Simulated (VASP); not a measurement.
**SiO$_{2}$: single-point calculation (part 2 of 2)**

The same run, continued: SiO$_{2}$ (P1, 3 atoms in the cell); DFT, PBEsol, plane waves, PAW (VASP 6.6.1); cutoff 520 eV, 8×8×8 k-mesh, Fermi–Dirac smearing of 0.02 eV. The structure was built on a prototype by a generator. It belongs to a series of runs on one base structure; here: strained and displaced.

Geometry of the input (Å; fractional positions):
```
-0.0369  2.2582  2.1472
2.2566  -0.0870  2.1973
2.2166  2.2684  -0.0471
Si 0.9877  0.0168  0.0083
O  0.2507  0.2626  0.2481
O  0.7344  0.7537  0.7685
```

**Parts of OUTCAR, continued**
```
  -0.25000000  0.25000000  0.37500000       0.004
  -0.12500000  0.25000000  0.37500000       0.004
   0.00000000  0.37500000  0.37500000       0.004
   0.12500000  0.37500000  0.37500000       0.004
   0.25000000  0.37500000  0.37500000       0.004
   0.37500000  0.37500000  0.37500000       0.004
   0.50000000  0.37500000  0.37500000       0.004
  -0.37500000  0.37500000  0.37500000       0.004
  -0.25000000  0.37500000  0.37500000       0.004
  -0.12500000  0.37500000  0.37500000       0.004
   0.00000000  0.50000000  0.37500000       0.004
   0.12500000  0.50000000  0.37500000       0.004
   0.25000000  0.50000000  0.37500000       0.004
   0.37500000  0.50000000  0.37500000       0.004
   0.50000000  0.50000000  0.37500000       0.004
  -0.37500000  0.50000000  0.37500000       0.004
  -0.25000000  0.50000000  0.37500000       0.004
  -0.12500000  0.50000000  0.37500000       0.004
   0.00000000 -0.37500000  0.37500000       0.004
   0.12500000 -0.37500000  0.37500000       0.004
   0.25000000 -0.37500000  0.37500000       0.004
   0.37500000 -0.37500000  0.37500000       0.004
   0.50000000 -0.37500000  0.37500000       0.004
  -0.37500000 -0.37500000  0.37500000       0.004
  -0.25000000 -0.37500000  0.37500000       0.004
  -0.12500000 -0.37500000  0.37500000       0.004
   0.00000000 -0.25000000  0.37500000       0.004
   0.12500000 -0.25000000  0.37500000       0.004
   0.25000000 -0.25000000  0.37500000       0.004
   0.37500000 -0.25000000  0.37500000       0.004
   0.50000000 -0.25000000  0.37500000       0.004
  -0.37500000 -0.25000000  0.37500000       0.004
  -0.25000000 -0.25000000  0.37500000       0.004
  -0.12500000 -0.25000000  0.37500000       0.004
   0.00000000 -0.12500000  0.37500000       0.004
   0.12500000 -0.12500000  0.37500000       0.004
   0.25000000 -0.12500000  0.37500000       0.004
   0.37500000 -0.12500000  0.37500000       0.004
   0.50000000 -0.12500000  0.37500000       0.004
  -0.37500000 -0.12500000  0.37500000       0.004
  -0.25000000 -0.12500000  0.37500000       0.004
  -0.12500000 -0.12500000  0.37500000       0.004
   0.00000000 -0.00000000  0.50000000       0.002
   0.12500000 -0.00000000  0.50000000       0.004
   0.25000000  0.00000000  0.50000000       0.004
   0.37500000  0.00000000  0.50000000       0.004
   0.50000000  0.00000000  0.50000000       0.002
   0.00000000  0.12500000  0.50000000       0.004
   0.12500000  0.12500000  0.50000000       0.004
   0.25000000  0.12500000  0.50000000       0.004
   0.37500000  0.12500000  0.50000000       0.004
   0.50000000  0.12500000  0.50000000       0.004
  -0.37500000  0.12500000  0.50000000       0.004
  -0.25000000  0.12500000  0.50000000       0.004
  -0.12500000  0.12500000  0.50000000       0.004
   0.00000000  0.25000000  0.50000000       0.004
   0.12500000  0.25000000  0.50000000       0.004
   0.25000000  0.25000000  0.50000000       0.004
   0.37500000  0.25000000  0.50000000       0.004
   0.50000000  0.25000000  0.50000000       0.004
  -0.37500000  0.25000000  0.50000000       0.004
  -0.25000000  0.25000000  0.50000000       0.004
  -0.12500000  0.25000000  0.50000000       0.004
   0.00000000  0.37500000  0.50000000       0.004
   0.12500000  0.37500000  0.50000000       0.004
   0.25000000  0.37500000  0.50000000       0.004
   0.37500000  0.37500000  0.50000000       0.004
   0.50000000  0.37500000  0.50000000       0.004
  -0.37500000  0.37500000  0.50000000       0.004
  -0.25000000  0.37500000  0.50000000       0.004
  -0.12500000  0.37500000  0.50000000       0.004
   0.00000000  0.50000000  0.50000000       0.002
   0.12500000  0.50000000  0.50000000       0.004
   0.25000000  0.50000000  0.50000000       0.004
   0.37500000  0.50000000  0.50000000       0.004
   0.50000000  0.50000000  0.50000000       0.002

 E-fermi :  10.7029

 k-point     1 :       0.0000    0.0000    0.0000
  band No.  band energies     occupation
      1     -13.3542      2.00000
      2      -6.1253      2.00000
      3       3.6173      2.00000
      4       3.8194      2.00000
      5       4.1083      2.00000
      6       6.8601      2.00000
      7       7.5011      2.00000
      8       8.2775      2.00000
      9      12.2258      0.00000
     10      15.0390      0.00000
     11      15.7407      0.00000
     12      16.4744      0.00000
     13      21.5780      0.00000
     14      22.6842      0.00000
     15      24.5444      0.00000

 k-point     2 :       0.1250    0.0000   -0.0000
  band No.  band energies     occupation
      1     -13.1202      2.00000
      2      -6.4344      2.00000
      3       3.5890      2.00000
      4       3.7007      2.00000
      5       4.0625      2.00000
      6       6.3504      2.00000
      7       7.1350      2.00000
      8       7.8599      2.00000
      9      13.2325      0.00000
     10      15.4392      0.00000
     11      16.0273      0.00000
     12      16.7108      0.00000
     13      22.1122      0.00000
     14      23.0989      0.00000
     15      25.3946      0.00000

 k-point     3 :       0.2500    0.0000   -0.0000
  band No.  band energies     occupation
      1     -12.4371      2.00000
      2      -7.3077      2.00000
      3       3.0703      2.00000
      4       3.8317      2.00000
      5       4.0568      2.00000
      6       5.4595      2.00000
      7       6.3953      2.00000
      8       6.9948      2.00000
      9      14.8393      0.00000
     10      16.5443      0.00000
     11      17.0432      0.00000
     12      17.8415      0.00000
     13      23.2566      0.00000
     14      23.7973      0.00000
     15      26.6887      0.00000

 k-point     4 :       0.3750    0.0000   -0.0000
  band No.  band energies     occupation
      1     -11.3667      2.00000
      2      -8.5820      2.00000
      3       2.5288      2.00000
      4       4.0877      2.00000
      5       4.1980      2.00000
      6       4.8931      2.00000
      7       5.6146      2.00000
      8       6.0725      2.00000
      9      15.8425      0.00000
     10      18.0761      0.00000
     11      18.8706      0.00000
     12      19.5259      0.00000
     13      23.5904      0.00000
     14      24.1693      0.00000
     15      26.6151      0.00000

 k-point     5 :       0.5000    0.0000   -0.0000
  band No.  band energies     occupation
      1     -10.1160      2.00000
      2      -9.9210      2.00000
      3       2.3168      2.00000
      4       4.1580      2.00000
      5       4.4754      2.00000
      6       4.8168      2.00000
      7       5.1268      2.00000
      8       5.5895      2.00000
      9      16.2592      0.00000
     10      18.8745      0.00000
     11      20.0237      0.00000
     12      20.5540      0.00000
     13      23.0230      0.00000
     14      24.1553      0.00000
     15      26.3326      0.00000

 [... the levels of 254 k-points are left out ...]

 k-point   260 :       0.5000    0.5000    0.5000
  band No.  band energies     occupation
      1      -9.9766      2.00000
      2      -9.8977      2.00000
      3       2.2494      2.00000
      4       3.7792      2.00000
      5       4.3638      2.00000
      6       4.9368      2.00000
      7       5.0650      2.00000
      8       5.3087      2.00000
      9      16.1444      0.00000
     10      19.4589      0.00000
     11      20.0515      0.00000
     12      20.6850      0.00000
     13      23.2316      0.00000
     14      23.9812      0.00000
     15      26.3660      0.00000

  Total        1.2121855     -2.3701982      5.4870868     -0.3574087     -0.6427948      0.0834978
  in kB       85.0778779   -166.3536117    385.1140925    -25.0849162    -45.1148939      5.8603396
  external PRESSURE =     101.2794529 kB  Pullay stress =       0.0000000 kB

 POSITION                                       TOTAL-FORCE (eV/Angst)
 -----------------------------------------------------------------------------------
      0.01986      2.24779      2.15731        -0.108423      0.024435     -0.032502
      1.13327      1.10607      1.10363         0.219240      0.098766     -0.951214
      3.37716      3.33612      3.19681        -0.110817     -0.123201      0.983716
 -----------------------------------------------------------------------------------
    total drift:                                0.000237      0.000055     -0.000149

  FREE ENERGIE OF THE ION-ELECTRON SYSTEM (eV)
  ---------------------------------------------------
  free  energy   TOTEN  =       -21.1842008140 eV

  energy  without entropy=      -21.1842008140  energy(sigma->0) =      -21.18420081
```

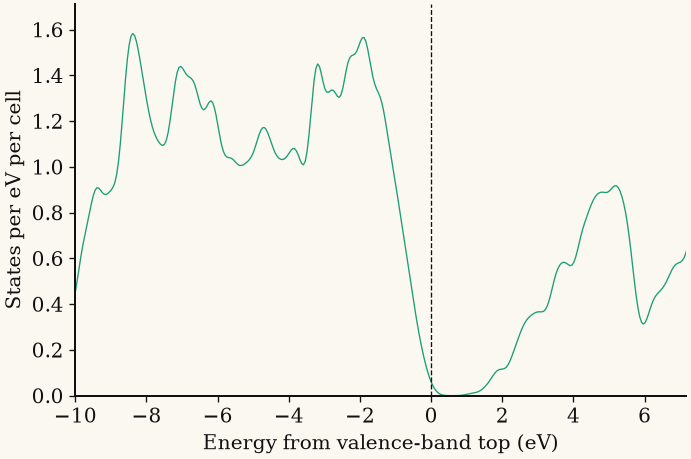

*Density of states (the curve is built from the levels of the k mesh with Gaussians 0.4 eV wide, which also blur the band edges), with energies from the valence-band top.*

There is a gap of 1.17 eV on the k-point mesh. Small ripples come from the finite k-point mesh.

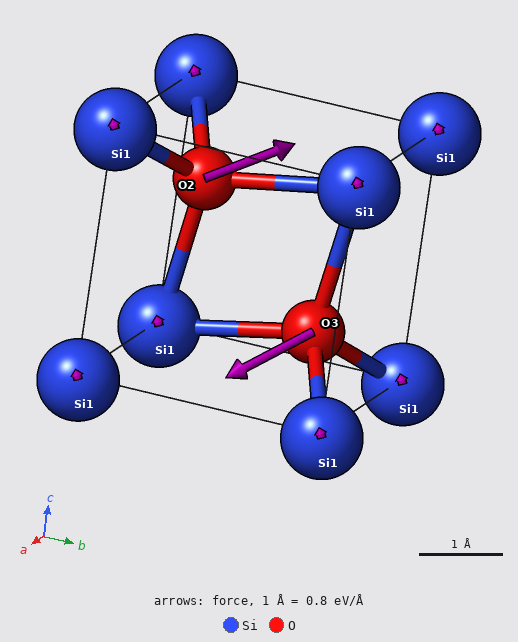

*Forces on the atoms as pink arrows (ball-and-stick view of the reduced cell, seen slightly off an axis; atoms are numbered from 1 in the order of the input).*

The largest act on O3 (1.00 eV/Å); O2 (0.98 eV/Å). The geometry is not a stationary point of this energy.

**Results in brief**

```csv
quantity,value
outcome,converged
space group (tolerance 0.01 Å),P1 (1)
electrons treated,16
free energy,−21.1842 eV
Fermi energy,10.703 eV
band gap,1.17 eV
pressure,10.13 GPa
largest force (length of the vector),0.998 eV/Å
wall time,24 s
peak memory,0.19 GiB
```

Hardware used: one MPI rank of Intel Xeon 6975P-C. The host was shared with other jobs.
